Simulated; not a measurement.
## Geometry relaxation of C

System: C (C2, 4 atoms in the cell).
Method: DFT PBE, scalar-relativistic, plane waves, PAW, no spin polarisation.

The structure was made by a generator, so it may or may not be a known phase. Figures and captions count atoms from 1; the log counts them from 0 in places.

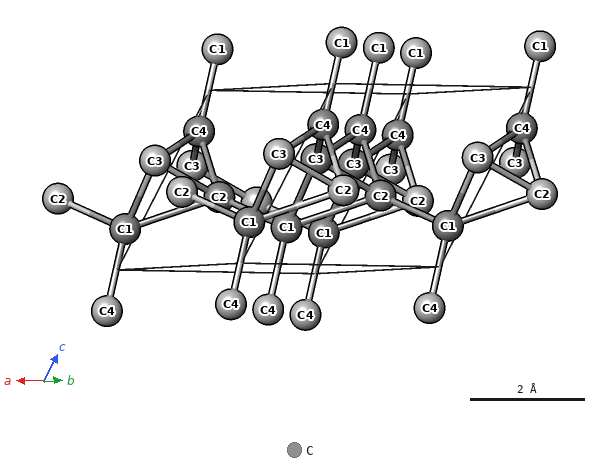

**Figure 1.** The input geometry (ball-and-stick view of the cell 2 times as large as that of the calculation, set on its symmetry axes, seen at an oblique angle; neighbours outside the cell are drawn fainter; atoms are numbered from 1 in the order of the input). Near neighbours in the crystal (not all of them lie inside the picture): C has 4 C at 1.45 to 1.75 Å.

**Key numbers**

```json
{"quantity": "outcome", "value": "converged"}
{"quantity": "space group (tolerance 0.01 Å)", "value": "C2 (5)"}
{"quantity": "electrons treated", "value": "16"}
{"quantity": "free energy", "value": "−997.9384 eV"}
{"quantity": "Fermi energy", "value": "10.550 eV"}
{"quantity": "gap on the k-point mesh", "value": "0.35 eV"}
{"quantity": "pressure", "value": "0.00 GPa"}
{"quantity": "final volume", "value": "27.92 Å³"}
{"quantity": "largest force (length of the vector) at the end", "value": "0.003 eV/Å"}
{"quantity": "final cell", "value": "a = 2.961 Å, b = 2.961 Å, c = 3.705 Å, α = 110.30°, β = 110.30°, γ = 93.76°"}
{"quantity": "hardware", "value": "1 thread of Intel Xeon (Granite Rapids), 64 GiB of memory available, shared host"}
{"quantity": "wall time", "value": "26 s"}
{"quantity": "peak memory", "value": "0.6 GiB"}
```

**The input**
```yaml
crystal:
  lattice:
    - [2.0237440258, -2.1610487868, 0.0006929213]
    - [2.0237440258, 2.1610487868, 0.0006929213]
    - [-1.8813964114, 0.0, 3.1919429218]
  atoms:
    - { symbol: C, position: [0.0696710056, 0.0491857835, 0.2273228461] }
    - { symbol: C, position: [0.6016363727, 0.9839362949, 0.4026203296] }
    - { symbol: C, position: [0.0160637051, 0.3983636273, 0.5973796704] }
    - { symbol: C, position: [0.9508142165, 0.9303289944, 0.7726771539] }
basis:
  ecutwfc: 420
kpoints:
  mp_grid: { grid: [14, 14, 12] }
hamiltonian:
  xc: pbe
scf:
  occupations: { method: gaussian, width: 0.02 }
output:
  forces: true
  stress: true
  eigenvalues: true
relax:
  adjacent_minimum: "off"
  f_tol: 0.01
  max_steps: 80
  cell: { stress_tol: 0.05 }
```

Launched with:
```bash
dft run input.yaml --threads 1 --pin off --max-ram 2560MiB --backend cpu --events-out ev --progress --plain --runs-dir out
```

**What the program printed**
```
Engine: dft, x86_64-unknown-linux-gnu
Pseudopotentials: kind: paw
Pseudopotential: C, paw, valence charge 4, recommended cutoff 420 eV (normal), C.paw
Functional definition: PBE
  parameter kappa = 0.804
  parameter beta = 0.06672455060314922
  exchange = pbe_x(kappa = kappa, mu = beta*pi^2/3)
  correlation = pbe_c(beta = beta)
Crystal: 4 atoms, lattice volume = 27.925 Å³
Basis set: ecut = 420 eV, 543 PW (Γ), exchange–correlation on 40×40×50 points (8 copies of the dense FFT grid, shifted against one another)
Bands: 12, of which v1, the nominal top of the filled ones, is band 8 counted from 1 (7 counted from 0)
Symmetry: 2 space group operations
Space group: C2 (ITA 5), of the structure as read, at distance tolerance 3.0e-5 Å
k-points: 639 of 2352 (time reversal used)
Non-local potential: C, projectors of the file, l = 0: 2, l = 1: 2, l = 2: 1
PAW form: soft (Blöchl's): semilocal exchange-correlation on the pseudo side does not see the compensation charge
PAW one-centre angular grid: C, 110 points (default); XC on 64 Gauss nodes
Initial density: superposition of atomic densities (neutral atoms: chi_scale 0, normalization atom), corrected by the library's trained network
Initial wavefunctions: pseudopotential atomic-orbital guess
Functional: x = pbe(κ = 0.804, μ = 0.2195149727645171), c = pbe(β = 0.06672455060314922)
SCF iter   1: F=—  HF=-997.947819 eV  |F-HF|=—  |Δ(HF+E_count)|=         —  Δρ=1.79e-2  dr2=4.86e-2  ethr=1.77e-3  ⟨swp⟩=5.9  Hψ=44703  notcnv=0
preconditioner: auto → none  [insulator: Δε(μ)=0.361 eV  Ē_g=14.694 eV  σ=0.020 eV  W_gap=1.00  n_scr=10 (ndim 8)  ℏωp=28.1 eV  f_vac=0.000  D(μ)=0.00/eV (n_scr^D=0)  ε∞_Penn≈4.7]
SCF iter   2: F=—  HF=-997.938025 eV  |F-HF|=—  |Δ(HF+E_count)|=   9.79e-3  Δρ=7.33e-3  dr2=5.88e-3  ethr=3.04e-4  ⟨swp⟩=2.0  Hψ=15336  notcnv=0
SCF iter   3: F=—  HF=-997.938276 eV  |F-HF|=—  |Δ(HF+E_count)|=   2.51e-4  Δρ=1.35e-3  dr2=1.68e-4  ethr=3.67e-5  ⟨swp⟩=3.0  Hψ=14176  notcnv=0
SCF iter   4: F=—  HF=-997.938354 eV  |F-HF|=—  |Δ(HF+E_count)|=   7.80e-5  Δρ=9.16e-5  dr2=1.17e-6  ethr=1.05e-6  ⟨swp⟩=2.1  Hψ=12327  notcnv=0
SCF iter   5: F=—  HF=-997.938351 eV  |F-HF|=—  |Δ(HF+E_count)|=   3.11e-6  Δρ=1.41e-5  dr2=5.09e-8  ethr=7.28e-9  ⟨swp⟩=2.5  Hψ=12268  notcnv=0
SCF iter   6: F=-997.938351 eV  HF=-997.938351 eV  |F-HF|=1.09e-9  |Δ(HF+E_count)|=   7.25e-9  Δρ=2.99e-6  dr2=1.18e-9  ethr=3.18e-10  ⟨swp⟩=2.8  Hψ=28639  notcnv=0
SCF 1 converged in 6 iterations: F = -997.938351 eV  dr2 = 1.18e-9
  greatest PAW one-centre occupation: 0.654 electrons in one spin orbital (limit 2), on the C atom at site 2 (counted from 0), in its partial waves of l = 0
relax step   1: F+E_penalty+E_count = -997.93835106 eV  Δ(F+E_penalty+E_count) = +0.000e0 eV  max|allowed force component| = 2.222e-3 eV/Å  Δτ_max = 0.0000 Å  P = +0.003 GPa  Ω = 27.925 Å³  (6 SCF iters, dr2 threshold 1.00e-7 eV, accepted)
Initial density: handed on by an earlier stage of this run
Initial wavefunctions: pseudopotential atomic-orbital guess (no wavefunctions were taken with the density)
iter 1 solved again at ethr=1.07e-7 eV; its pass at ethr=3.10e-3 eV (dr2=1.71e-5 eV) is discarded
SCF iter   1: F=—  HF=-997.938355 eV  |F-HF|=—  |Δ(HF+E_count)|=         —  Δρ=2.98e-6  dr2=1.30e-9  ethr=1.07e-7  ⟨swp⟩=4.4  Hψ=68704  notcnv=0
eigensolver tolerance schedule: the retry pair's looser diagonalisation over-reported the residual by 13082.38 of it (diagonalisation noise at 0.82 of the residual, at the tolerance the schedule requests for it); recorded, not acted on — ethr = c·dr2/N_el stays at c = 1.0e-1
preconditioner: auto → none  [insulator: Δε(μ)=0.346 eV  Ē_g=14.674 eV  σ=0.020 eV  W_gap=1.00  n_scr=10 (ndim 8)  ℏωp=28.1 eV  f_vac=0.000  D(μ)=0.00/eV (n_scr^D=0)  ε∞_Penn≈4.7]
SCF iter   2: F=—  HF=-997.938351 eV  |F-HF|=—  |Δ(HF+E_count)|=   4.05e-6  Δρ=1.57e-6  dr2=2.83e-10  ethr=8.15e-12  ⟨swp⟩=3.2  Hψ=16015  notcnv=0
iter 3 did not close the SCF: its close was put off for the readings that it lacked (scf_convergence_deferred on its scf_iter line)
SCF iter   3: F=-997.938351 eV  HF=-997.938351 eV  |F-HF|=2.36e-11  |Δ(HF+E_count)|=  4.05e-10  Δρ=3.80e-7  dr2=2.69e-11  ethr=1.77e-12  ⟨swp⟩=2.1  Hψ=12181  notcnv=0
iter 4 did not close the SCF: its close was put off for the readings that it lacked (scf_convergence_deferred on its scf_iter line)
SCF iter   4: F=-997.938351 eV  HF=-997.938351 eV  |F-HF|=1.36e-12  |Δ(HF+E_count)|=  3.14e-11  Δρ=1.07e-7  dr2=3.20e-12  ethr=1.00e-12  ⟨swp⟩=1.0  Hψ=7688  notcnv=0
iter 5 did not close the SCF: its close was put off for the readings that it lacked (scf_convergence_deferred on its scf_iter line)
SCF iter   5: F=-997.938351 eV  HF=-997.938351 eV  |F-HF|=1.14e-13  |Δ(HF+E_count)|=    0.00e0  Δρ=1.82e-8  dr2=4.89e-14  ethr=1.00e-12  ⟨swp⟩=1.0  Hψ=7668  notcnv=0
iter 6 did not close the SCF: its close was put off for the readings that it lacked (scf_convergence_deferred on its scf_iter line)
SCF iter   6: F=-997.938351 eV  HF=-997.938351 eV  |F-HF|=2.27e-13  |Δ(HF+E_count)|=    0.00e0  Δρ=7.85e-9  dr2=1.12e-14  ethr=1.00e-12  ⟨swp⟩=1.0  Hψ=7668  notcnv=0
SCF iter   7: F=-997.938351 eV  HF=-997.938351 eV  |F-HF|=1.14e-13  |Δ(HF+E_count)|=    0.00e0  Δρ=2.22e-9  dr2=6.70e-16  ethr=1.00e-12  ⟨swp⟩=2.0  Hψ=19383  notcnv=0
SCF 2 converged in 7 iterations: F = -997.938351 eV  dr2 = 6.70e-16
relax step   2: F+E_penalty+E_count = -997.93835106 eV  Δ(F+E_penalty+E_count) = -2.320e-10 eV  max|allowed force component| = 2.225e-3 eV/Å  Δτ_max = 0.0000 Å  P = +0.003 GPa  Ω = 27.925 Å³  stress off target by 2.00e-2 GPa  SCF on the basis re-selected at this cell (its energy is not comparable with the rows above)  (7 SCF iters)
```

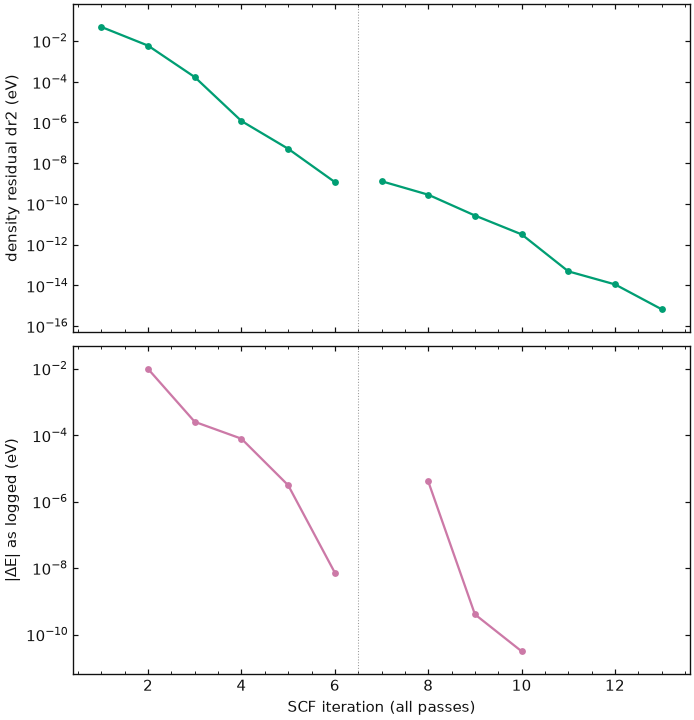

**Figure 2.** Convergence of the self-consistent field: density residual dr2 and size of the energy change against the SCF iteration. The dotted lines part the SCF passes of the relaxation: geometry steps, rejected trials and re-solves on a re-selected basis. The passes take 6 and 7 iterations.

```
basis re-selected at this cell: Δ(F+E_penalty+E_count) = -2.320e-10 eV, ΔP = +0.000 GPa vs the last step (what re-selecting the basis moved, of the pressure what is left beyond the Pulay correction that the steps carried, after the strain that the cell walked since its last selection, with what the two solves' SCF thresholds leave and, on support functions, any second-order correction that the steps lacked; it is no measure of the basis error at this ecutwfc). This SCF's stress stands 2.00e-2 GPa from its target on what of the cell is left free (relax.cell.stress_tol is 5.00e-2 GPa) and its largest allowed force component is 2.22e-3 eV/Å (relax.f_tol is 1.00e-2 eV/Å): within both
SCF converged after 7 iterations
Free energy (F): -997.938351 eV
Harris-Foulkes:  -997.938351 eV  (|F-HF|=1.14e-13)
Internal energy: -997.938351 eV  (E = F + TS)
E sigma→0 (E₀):  -997.938351 eV
Fermi energy:    10.550362 eV
--- Per-component energies (eV) ---
  E_band       = 19.288605
  E_kinetic    = 361.267407
  E_local      = -388.014200  (includes V_loc(G=0)·N_el)
  E_nonlocal   = 107.103196
  E_hartree    = 101.059742
  E_xc         = -191.497721
  E_vxc        = -237.365529  (∫ρ·V_xc dr)
  E_paw        = -396.239129  (= ΣΔE_a)
  E_vpaw       = -25.821779  (= ΣTr[D̂ρ^β])
  E_aug_tail   = 0.000028  (compensation charges beyond the density's cutoff)
  E_ewald      = -591.617673
  E_smearing   = -0.000000  (= −TS)
  E_closure    = -0.000000  (closes the sum)
  Σ components = -997.938351   (vs F -997.938351, Δ=0.00e0)
--- Forces (eV/Å), atoms counted from 1 ---
  atom   1  C     -0.00222462     0.00132021     0.00180330
  atom   2  C      0.00174753    -0.00132020    -0.00078810
  atom   3  C     -0.00174753    -0.00132020     0.00078810
  atom   4  C      0.00222462     0.00132021    -0.00180330
  max |Σ_I F_I| component: 2.05e-8 eV/Å
--- Stress (GPa, compression-positive) ---
       -0.014950       0.000000      -0.002495
        0.000000       0.004176      -0.000000
       -0.002496      -0.000000       0.019831
  P = ⅓ Tr σ = 0.0030 GPa (0.030 kbar)
--- Band table (eV; the first three rows and the last of 639) ---
  k-point 0: bands = ["-10.9951", "-1.8031", "-0.6632", "2.9222", "3.2336", "4.9287", "6.4018", "7.5177", "10.7228", "13.1920", "16.9793", "17.9415"]
  k-point 1: bands = ["-10.9392", "-2.4485", "-0.1087", "2.8071", "3.3175", "4.9740", "6.3317", "7.5798", "10.9439", "13.3121", "17.1604", "17.9024"]
  k-point 2: bands = ["-10.7767", "-3.4494", "0.5955", "2.5965", "3.4530", "5.1448", "6.1445", "7.7900", "11.5294", "13.6492", "17.6647", "17.7653"]
  k-point 638: bands = ["-7.3549", "-5.1057", "-2.2657", "0.4005", "1.2501", "2.6655", "7.9525", "8.9643", "13.6193", "14.6657", "18.0925", "19.8507"]
--- Relaxed structure (1 steps of the walk, 1 accepted, 1 SCFs on fresh bases) ---
  F+E_penalty+E_count = -997.93835106 eV   max|allowed force component| = 2.225e-3 eV/Å   (the final SCF, on the basis selected at the relaxed cell)
  cell:  # Å, volume = 27.9250 Å³
    - [2.0237440258, -2.1610487868, 0.0006929213]
    - [2.0237440258, 2.1610487868, 0.0006929213]
    - [-1.8813964114, 0.0, 3.1919429218]
  atoms:
    - { symbol: C, position: [0.0696710056, 0.049185783500000003, 0.22732284610000003] }
    - { symbol: C, position: [0.6016363727, 0.9839362949000001, 0.4026203296000001] }
    - { symbol: C, position: [0.016063705100000047, 0.3983636273000001, 0.5973796704] }
    - { symbol: C, position: [0.9508142165000001, 0.9303289944, 0.7726771539000002] }
```

**Trajectory as extended XYZ (Å, eV, eV/Å), 2 frames, from step=1 to step=2**
```
4
Lattice="2.0237 -2.1610 0.0007 2.0237 2.1610 0.0007 -1.8814 0.0000 3.1919" Properties=species:S:1:pos:R:3:forces:R:3 step=1 energy=-997.93835 pressure_GPa=0.00
C    -0.1871   -0.0443    0.7257   -0.0022   0.0013   0.0018
C     2.4513    0.8262    1.2862    0.0017  -0.0013  -0.0008
C    -0.2852    0.8262    1.9071   -0.0017  -0.0013   0.0008
C     2.3532   -0.0443    2.4676    0.0022   0.0013  -0.0018
4
Lattice="2.0237 -2.1610 0.0007 2.0237 2.1610 0.0007 -1.8814 0.0000 3.1919" Properties=species:S:1:pos:R:3:forces:R:3 step=2 energy=-997.93835 pressure_GPa=0.00
C    -0.1871   -0.0443    0.7257   -0.0022   0.0013   0.0018
C     2.4513    0.8262    1.2862    0.0017  -0.0013  -0.0008
C    -0.2852    0.8262    1.9071   -0.0017  -0.0013   0.0008
C     2.3532   -0.0443    2.4676    0.0022   0.0013  -0.0018
```

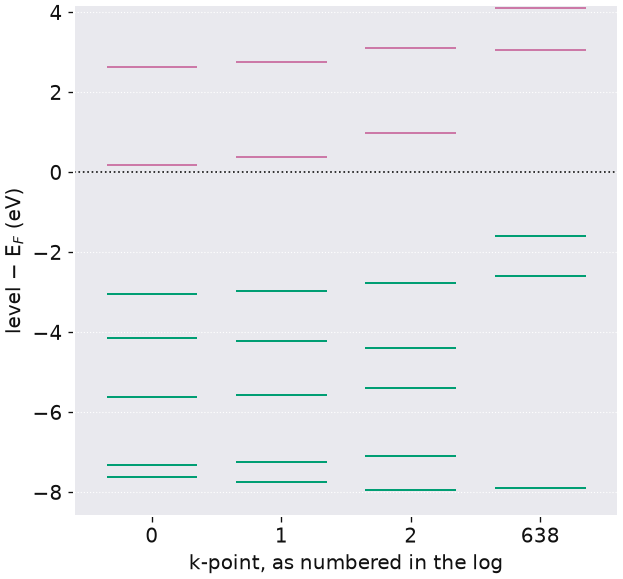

**Figure 3.** Kohn–Sham levels near the Fermi level (dotted) at the few k-points that the log prints; levels within 0.02 eV of each other stand side by side. Among these points the highest filled and lowest empty levels are 1.76 eV apart; the gap on the full mesh, 0.35 eV, has an edge at a point that isn't printed.
